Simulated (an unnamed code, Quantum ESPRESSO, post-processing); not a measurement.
# Gate doping of H-CC-Cl chair, 1 layer, part 4 of 8

How rigid are the bands of H-CC-Cl chair, 1 layer under field-effect doping?

Quantum ESPRESSO 7.5; plane-wave DFT, PBE, GBRV ultrasoft pseudopotentials; geometry by the unnamed code with PAW datasets.

So far. Step 3 (SCF with pw.x: neutral sheet, no gate): The run needed 27 iterations to bring the estimated error under 1e-07 Ry. Step 6 (Bands along a path: neutral sheet, no gate): Along this path the valence top lies at Γ and the conduction bottom at Γ.

### Step 7. Ground state: charge -0.0109 e against a gate

gate = .true. adds a charged plate at zgate that balances tot_charge; a barrier (block_1 to block_2, block_height) keeps the electrons off it, and dipfield leaves the far side free of field. Negative tot_charge adds electrons. The total energies that the log prints beside a gate are not used here.

Input file g1.in:

```
&control
  prefix = 'g1'
  outdir = './out'
  pseudo_dir = './pseudo'
  calculation = 'scf'
  tprnfor = .true.
  tefield = .true.
  dipfield = .true.
  gate = .true.
/
&system
  ibrav = 0
  nat = 4
  ntyp = 3
  ecutwfc = 40
  ecutrho = 200
  occupations = 'smearing'
  smearing = 'fd'
  degauss = 0.004
  edir = 3
  emaxpos = 0.216737
  eopreg = 0.01
  eamp = 0.0
  zgate = 0.228737
  block = .true.
  block_1 = 0.149862
  block_2 = 0.307611
  block_height = 2.0
  tot_charge = -0.0109
  nbnd = 14
/
&electrons
  conv_thr = 1e-07
  mixing_beta = 0.4
  electron_maxstep = 120
  mixing_mode = 'local-TF'
  startingpot = 'file'
/
ATOMIC_SPECIES
  Cl  35.4500  cl_pbe_v1.4.uspp.F.UPF
  C   12.0110  c_pbe_v1.2.uspp.F.UPF
  H   1.0080  h_pbe_v1.4.uspp.F.UPF
CELL_PARAMETERS angstrom
  2.75991045959236 0.00000000000000 0.00000000000000
  -1.37995522979618 2.39015257017737 0.00000000000000
  0.00000000000000 0.00000000000000 25.35666666670000
ATOMIC_POSITIONS crystal
  Cl  0.666666666667 0.333333333333 0.434681394314
  C   0.666666666667 0.333333333333 0.504222387655
  C   0.333333333333 0.666666666667 0.522752951209
  H   0.333333333333 0.666666666667 0.566343792722
K_POINTS automatic
  18 18 1 0 0 0
```

Command:

```
$ cp -r out/g0.save out/g1.save
$ OMP_NUM_THREADS=1 mpirun -n 4 pw.x -nk 4 -in g1.in > g1.out
```

The program printed:

```text
[banner, memory and clock lines left out]
Program PWSCF v.7.5 starts
[citation notice left out]

[...]
Message from routine setup:
[...]
bravais-lattice index     =            0
     lattice parameter (alat)  =       5.2155  a.u.
     unit-cell volume          =    1128.7802 (a.u.)^3
     number of atoms/cell      =            4
     number of atomic types    =            3
     number of electrons       =        16.01
     number of Kohn-Sham states=           14
     kinetic-energy cutoff     =      40.0000  Ry
     charge density cutoff     =     200.0000  Ry
     scf convergence threshold =      1.0E-07
     mixing beta               =       0.4000
     number of iterations used =            8  local-TF  mixing
     Exchange-correlation=  SLA  PW   PBX  PBC
                           (   1   4   3   4   0   0   0)

[...]
PseudoPot. # 1 for Cl read from file:
     ./pseudo/cl_pbe_v1.4.uspp.F.UPF
     Pseudo is Ultrasoft + core correction, Zval =  7.0
     Generated by new atomic code, or converted to UPF format
     Using radial grid of  909 points,  6 beta functions with:
                l(1) =   0
                l(2) =   0
                l(3) =   1
                l(4) =   1
                l(5) =   2
                l(6) =   2
     Q(r) pseudized with  8 coefficients,  rinner =    1.300   1.300   1.300
                                                       1.300   1.300

     PseudoPot. # 2 for C  read from file:
     ./pseudo/c_pbe_v1.2.uspp.F.UPF
     Pseudo is Ultrasoft + core correction, Zval =  4.0
     Generated by new atomic code, or converted to UPF format
     Using radial grid of  721 points,  4 beta functions with:
                l(1) =   0
                l(2) =   0
                l(3) =   1
                l(4) =   1
     Q(r) pseudized with  8 coefficients,  rinner =    1.100   1.100   1.100

     PseudoPot. # 3 for H  read from file:
     ./pseudo/h_pbe_v1.4.uspp.F.UPF
     Pseudo is Ultrasoft, Zval =  1.0
     Generated by new atomic code, or converted to UPF format
     Using radial grid of  615 points,  2 beta functions with:
                l(1) =   0
                l(2) =   0
     Q(r) pseudized with  8 coefficients,  rinner =    0.700

     atomic species   valence    mass     pseudopotential
     Cl                7.00    35.45000     Cl( 1.00)
     C                 4.00    12.01100     C ( 1.00)
     H                 1.00     1.00800     H ( 1.00)

      6 Sym. Ops. (no inversion) found

                                    s                        frac. trans.

      isym =  1     identity

 cryst.   s( 1) = (     1          0          0      )
                  (     0          1          0      )
                  (     0          0          1      )

 cart.    s( 1) = (  1.0000000  0.0000000  0.0000000 )
                  (  0.0000000  1.0000000  0.0000000 )
                  (  0.0000000  0.0000000  1.0000000 )

      isym =  2     120 deg rotation - cryst. axis [0,0,1]

 cryst.   s( 2) = (     0          1          0      )
                  (    -1         -1          0      )
                  (     0          0          1      )

 cart.    s( 2) = ( -0.5000000 -0.8660254  0.0000000 )
                  (  0.8660254 -0.5000000  0.0000000 )
                  (  0.0000000  0.0000000  1.0000000 )

      isym =  3     120 deg rotation - cryst. axis [0,0,-1]

 cryst.   s( 3) = (    -1         -1          0      )
                  (     1          0          0      )
                  (     0          0          1      )

 cart.    s( 3) = ( -0.5000000  0.8660254  0.0000000 )
                  ( -0.8660254 -0.5000000  0.0000000 )
                  (  0.0000000  0.0000000  1.0000000 )

      isym =  4     inv. 180 deg rotation - cart. axis [1,0,0]

 cryst.   s( 4) = (    -1          0          0      )
                  (     1          1          0      )
                  (     0          0          1      )

 cart.    s( 4) = ( -1.0000000  0.0000000  0.0000000 )
                  (  0.0000000  1.0000000  0.0000000 )
                  (  0.0000000  0.0000000  1.0000000 )

      isym =  5     inv. 180 deg rotation - cryst. axis [0,1,0]

 cryst.   s( 5) = (     1          1          0      )
                  (     0         -1          0      )
                  (     0          0          1      )

 cart.    s( 5) = (  0.5000000  0.8660254  0.0000000 )
                  (  0.8660254 -0.5000000  0.0000000 )
                  (  0.0000000  0.0000000  1.0000000 )

      isym =  6     inv. 180 deg rotation - cryst. axis [1,1,0]

 cryst.   s( 6) = (     0         -1          0      )
                  (    -1          0          0      )
                  (     0          0          1      )

 cart.    s( 6) = (  0.5000000 -0.8660254  0.0000000 )
                  ( -0.8660254 -0.5000000  0.0000000 )
                  (  0.0000000  0.0000000  1.0000000 )

[...]
number of k points=    37  Fermi-Dirac smearing, width (Ry)=  0.0040
[...]
Dense  grid:    54065 G-vectors     FFT dimensions: (  24,  24, 216)

     Smooth grid:    38725 G-vectors     FFT dimensions: (  24,  24, 200)

     Adding charged plate to compensate the charge of the system - add_gatefield
     see PRB 89, 245406 (2014), works only for 2D systems perpendicular to z
                                i.e. 3rd lattice vector is (0,0,c)

[...]
[...]
------------------
     c_bands:  1 eigenvalues not converged
[...]
negative rho (up, down):  1.630E-02 0.000E+00

[...]
Dipole                0.0465 Ry au,          0.1183 Debye
[...]
total energy              =     -58.05377181 Ry
     estimated scf accuracy    <       0.00005514 Ry

[...]
iteration # 16     ecut=    40.00 Ry     beta= 0.40
[...]
[...]
------------------
[...]
negative rho (up, down):  1.482E-02 0.000E+00

[...]
Dipole                0.0158 Ry au,          0.0403 Debye
[...]
total energy              =     -58.05372020 Ry
     estimated scf accuracy    <       0.00000687 Ry

     iteration # 17     ecut=    40.00 Ry     beta= 0.40
[...]
[...]
------------------
[...]
negative rho (up, down):  1.481E-02 0.000E+00

[...]
Dipole                0.0161 Ry au,          0.0408 Debye
[...]
total energy              =     -58.05372096 Ry
     estimated scf accuracy    <       0.00000017 Ry

     iteration # 18     ecut=    40.00 Ry     beta= 0.40
[...]
[...]
------------------
[...]
negative rho (up, down):  1.481E-02 0.000E+00

[...]
Dipole                0.0160 Ry au,          0.0406 Debye
[...]
total energy              =     -58.05372077 Ry
     estimated scf accuracy    <       0.00000195 Ry

     iteration # 19     ecut=    40.00 Ry     beta= 0.40
[...]
[...]
------------------
[...]
negative rho (up, down):  1.480E-02 0.000E+00

[...]
Dipole                0.0158 Ry au,          0.0401 Debye
[...]
End of self-consistent calculation

          k = 0.0000 0.0000 0.0000 (  4789 PWs)   bands (ev):

   -20.2990 -17.0003 -10.7967  -5.7856  -3.9682  -3.9682   0.2279   0.2279
     0.8892   1.9150   2.3379   2.8155   3.4453   3.7049

     occupation numbers
     1.0000   1.0000   1.0000   1.0000   1.0000   1.0000   1.0000   1.0000
     0.4836   0.0000   0.0000   0.0000   0.0000   0.0000

          k = 0.0000 0.0642 0.0000 (  4785 PWs)   bands (ev):

   -20.2425 -16.9473 -10.7523  -5.7789  -4.2907  -4.0785  -0.0574   0.1778
     0.9633   1.9953   2.4140   2.8802   3.6344   3.7673

     occupation numbers
     1.0000   1.0000   1.0000   1.0000   1.0000   1.0000   1.0000   1.0000
     0.1936   0.0000   0.0000   0.0000   0.0000   0.0000

[...]
the Fermi energy is     0.8856 ev

!    total energy              =     -58.05372105 Ry
     estimated scf accuracy    <       0.00000001 Ry
     smearing contrib. (-TS)   =      -0.00010620 Ry
     internal energy E=F+TS    =     -58.05361485 Ry

     The total energy is F=E-TS. E is the sum of the following terms:
     one-electron contribution =    -755.79285250 Ry
     hartree contribution      =     381.57121268 Ry
     xc contribution           =     -17.33463186 Ry
     ewald contribution        =     334.33716652 Ry
     electric field correction =       0.00000278 Ry
     gate field correction     =      -0.83451246 Ry

     convergence has been achieved in  19 iterations

     negative rho (up, down):  1.480E-02 0.000E+00

     Forces acting on atoms (cartesian axes, Ry/au):

     atom    1 type  1   force =     0.00000000    0.00000000   -0.00223712
     atom    2 type  2   force =     0.00000000    0.00000000    0.00276357
     atom    3 type  2   force =     0.00000000    0.00000000   -0.00576440
     atom    4 type  3   force =     0.00000000    0.00000000    0.00523795
     The non-local contrib.  to forces
     atom    1 type  1   force =     0.00000000    0.00000000    0.48512253
     atom    2 type  2   force =     0.00000000    0.00000000   -0.19439089
     atom    3 type  2   force =     0.00000000    0.00000000   -0.04976590
     atom    4 type  3   force =     0.00000000   -0.00000000   -0.17611064
     The ionic contribution  to forces
     atom    1 type  1   force =    -0.00000000    0.00000000  -28.69855101
     atom    2 type  2   force =    -0.00000000    0.00000000    8.06083591
     atom    3 type  2   force =     0.00000000   -0.00000000   13.32829800
     atom    4 type  3   force =     0.00000000   -0.00000000    7.30941711
     The local contribution  to forces
     atom    1 type  1   force =    -0.00000000    0.00000000   28.20160954
     atom    2 type  2   force =    -0.00000000    0.00000000   -7.87393738
     atom    3 type  2   force =     0.00000000   -0.00000000  -13.29442424
     atom    4 type  3   force =     0.00000000   -0.00000000   -7.12960275
     The core correction contribution to forces
     atom    1 type  1   force =     0.00000000   -0.00000000   -0.01177858
     atom    2 type  2   force =     0.00000000   -0.00000000    0.00136390
     atom    3 type  2   force =    -0.00000000    0.00000000    0.00207448
     atom    4 type  3   force =     0.00000000    0.00000000    0.00000000
     The Hubbard contrib.    to forces
     atom    1 type  1   force =     0.00000000    0.00000000    0.00000000
     atom    2 type  2   force =     0.00000000    0.00000000    0.00000000
     atom    3 type  2   force =     0.00000000    0.00000000    0.00000000
     atom    4 type  3   force =     0.00000000    0.00000000    0.00000000
     The SCF correction term to forces
     atom    1 type  1   force =    -0.00000000    0.00000000   -0.00010174
     atom    2 type  2   force =     0.00000001    0.00000001   -0.00013136
     atom    3 type  2   force =     0.00000003    0.00000001   -0.00010815
     atom    4 type  3   force =    -0.00000000   -0.00000000    0.00001105

     Gate contribution to forces:
     atom    1 type  1   force =     0.00000000   -0.00000000    0.02393732
     atom    2 type  2   force =     0.00000000   -0.00000000    0.01044366
     atom    3 type  2   force =     0.00000000   -0.00000000    0.00958168
     atom    4 type  3   force =     0.00000000   -0.00000000    0.00188850

     Total force =     0.008562     Total SCF correction =     0.000199

[...]
```

Read from the output:

```
Fermi energy : 0.8856 eV
```

The run needed 19 iterations to bring the estimated error under 1e-07 Ry.

### Step 8. Density by pp.x

Input file g1.rho.in:

```
&inputpp
  prefix = 'g1'
  outdir = './out'
  filplot = 'g1.rho.dat'
  plot_num = 0
/
```

Command:

```
$ OMP_NUM_THREADS=1 mpirun -n 4 pp.x -in g1.rho.in > g1.rho.out
```

Numbers from this step:

```
electrons by integration : 16.01 e
```

The density integrates to 16.011 electrons, as the 16.01 of the input ask.

### Step 9. Electrostatic potential

The potential should show the barrier, the kink at the plate, the step of the dipole correction and a flat far side.

Input file g1.pot.in:

```
&inputpp
  prefix = 'g1'
  outdir = './out'
  filplot = 'g1.pot.dat'
  plot_num = 11
/
```

Command:

```
$ OMP_NUM_THREADS=1 mpirun -n 4 pp.x -in g1.pot.in > g1.pot.out
```

The program printed:

```text
[banner, memory and clock lines left out]
Program POST-PROC v.7.5 starts
[citation notice left out]

[...]
./out/g1.save/

[...]
negative rho (up, down):  1.480E-02 0.000E+00

     Adding external electric field

     Computed dipole along edir(3) :
        Dipole                0.0158 Ry au,          0.0401 Debye
        Dipole field          0.0002 Ry au,

        Potential amp.       -0.0167 Ry
        Total length         47.4380 bohr

     Calling punch_plot, plot_num =  11

     Adding external electric field

     Computed dipole along edir(3) :
        Dipole                0.0158 Ry au,          0.0401 Debye
        Dipole field          0.0002 Ry au,

        Potential amp.       -0.0167 Ry
        Total length         47.4380 bohr

     Writing data to file  g1.pot.dat
     Message from routine chdens:
     namelist plot not found or invalid, exiting
```

Electrostatic potential energy of an electron, with the sawtooth; zero at the Fermi level. The potential energy, planar mean by z:

| z (Å) | potential energy, planar mean (eV) |
| --- | --- |
| 0 | 1.35 |
| 1 | 1.35 |
| 2 | 1.35 |
| 3 | 1.35 |
| 4 | 22.4 |
| 5 | 28.6 |
| 6 | 28.9 |
| 7 | 29.2 |
| 8 | 2.24 |
| 9 | 2.50 |
| 10 | 1.22 |
| 11 | -22.1 |
| 12 | -2.23 |
| 13 | -19.9 |
| 14 | -2.35 |
| 15 | 0.336 |
| 16 | 1.12 |
| 17 | 1.25 |
| 18 | 1.31 |
| 19 | 1.34 |
| 20 | 1.35 |
| 21 | 1.35 |
| 22 | 1.35 |
| 23 | 1.35 |
| 24 | 1.35 |
| 25 | 1.35 |

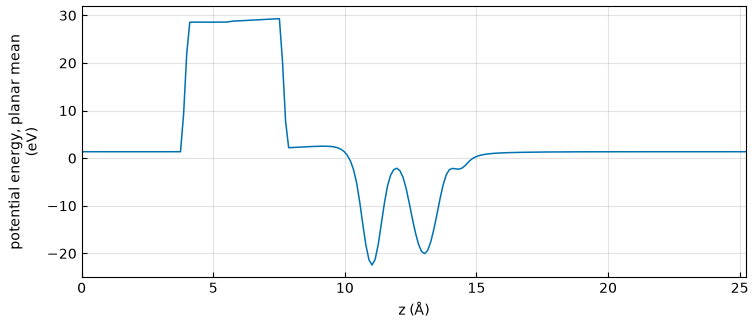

Potential energy, planar mean, plotted against z.

### Step 10. Induced charge

The planar mean oscillates, so the rows of the table below give means over windows of 2 Å about each position, cut where the curve ends. Its maxima inside the range that stand out by 2 % of the span (Å: e/Å³): 10.2: 0.00147, 11.5: 1.4e-5, 12.8: 7.9e-4, 13.7: 1.0e-4, 16.2: 3.4e-4. Its minima: 11.2: -1.8e-4, 12.1: -3.5e-4, 13.3: -8.3e-4, 14.4: -8.1e-4.

Table of planar mean by z; means over each step:

| z (Å) | planar mean (e/Å³) |
| --- | --- |
| 4 | -4.5e-9 |
| 6 | -3.6e-7 |
| 8 | 2.5e-5 |
| 10 | 7.8e-4 |
| 12 | 2.1e-5 |
| 14 | -4.2e-4 |
| 16 | 2.2e-4 |
| 18 | 1.6e-4 |
| 20 | 3.7e-5 |
| 22 | 5.6e-6 |
| 24 | 7.1e-7 |

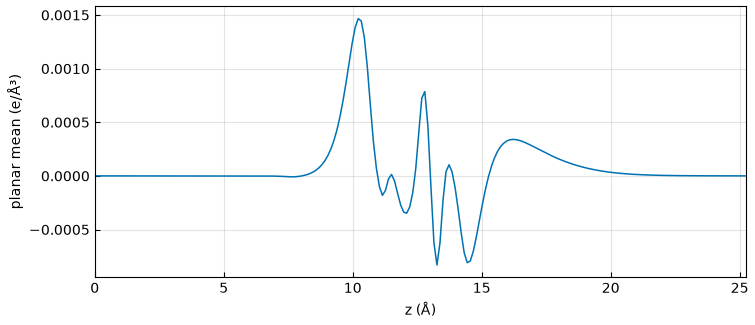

Planar mean, plotted against z.

The running integral, electrons below z by z:

| z (Å) | running integral, electrons below z (e/Å²) |
| --- | --- |
| 6 | 6.9e-8 |
| 7 | -7.3e-7 |
| 8 | -6.3e-6 |
| 9 | 6.1e-5 |
| 10 | 7.4e-4 |
| 11 | 0.00160 |
| 12 | 0.00145 |
| 13 | 0.00165 |
| 14 | 0.00137 |
| 15 | 7.9e-4 |
| 16 | 9.4e-4 |
| 17 | 0.00125 |
| 18 | 0.00146 |
| 19 | 0.00157 |
| 20 | 0.00162 |
| 21 | 0.00164 |
| 22 | 0.00165 |
| 23 | 0.00165 |
| 24 | 0.00165 |
| 25 | 0.00165 |

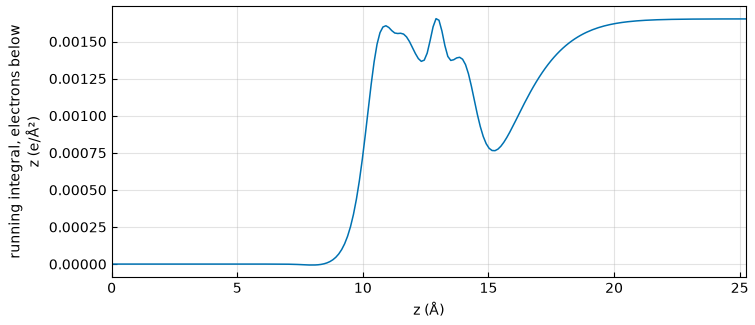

Running integral, electrons below z, plotted against z.

(Part 4 of 8 ends here.)

[Logs are printed without paths, hosts, clocks, repeated set-up lines and the standing remarks that a program may print on its own settings, such as how far it seeks lower states.]

[Hosts, paths, dates, database ids (printed as entryN), source tags and the programs' standing remarks are cut or masked in the printed files.]

[Maps of the electrostatic potential energy from the unnamed code leave out the sawtooth potential of an applied field or a dipole correction, so their vacuum need not be flat; planar profiles and work functions include it.]
